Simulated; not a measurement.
```xyz
6
Lattice="5.9407 0.0000 0.0000 0.0000 5.9407 0.0000 0.0000 0.0000 3.5156" Properties=species:S:1:pos:R:3 pbc="T T T"
Ti    0.0000    0.0000    0.0000
Ti    2.9704    2.9704    1.7578
Cl    1.7463    1.7463    0.0000
Cl    4.1945    4.1945    0.0000
Cl    4.7166    1.2241    1.7578
Cl    1.2241    4.7166    1.7578
```

Space group P4₂/mnm; started from the rutile prototype, which need not be the ambient phase; spin-polarised.

Theory: DFT PBEsol, scalar-relativistic, plane waves, PAW.

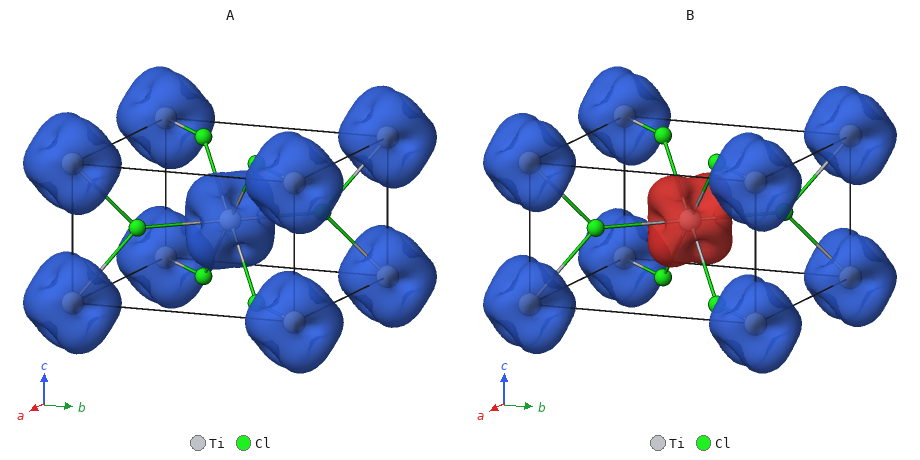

TiCl$_{2}$. Spin density of two self-consistent states of the same cell, at +0.06 (blue) and −0.06 e/Å³ (red).

The density is the valence pseudo-density of a PAW calculation; it isn't the true density close to the nuclei.

Describe the two states. Which lies lower in energy?

State A: parallel moments (a ferromagnetic arrangement) in this solution; Ti: +1.4 μB (×2) in one cell of 6 atoms. State B: antiferromagnetic in this solution, which needn't be the ground state, with nearest magnetic neighbours parallel and the sign changing further off; Ti: +1.1 μB and −1.1 μB in one cell of 6 atoms. State A lies lower by 24 meV per atom.

Of two timed runs behind this (PBEsol single point; inputs of 6 atoms), the shorter took 47 s of wall time and the longer 85 s, on one thread of Arm Neoverse V2. Launch command: `dft run input.yaml --threads 1 --pin off --max-ram 2560MiB --backend cpu --events-out ev --progress --plain --runs-dir out`. The hosts were shared with other jobs. The program was a development build.
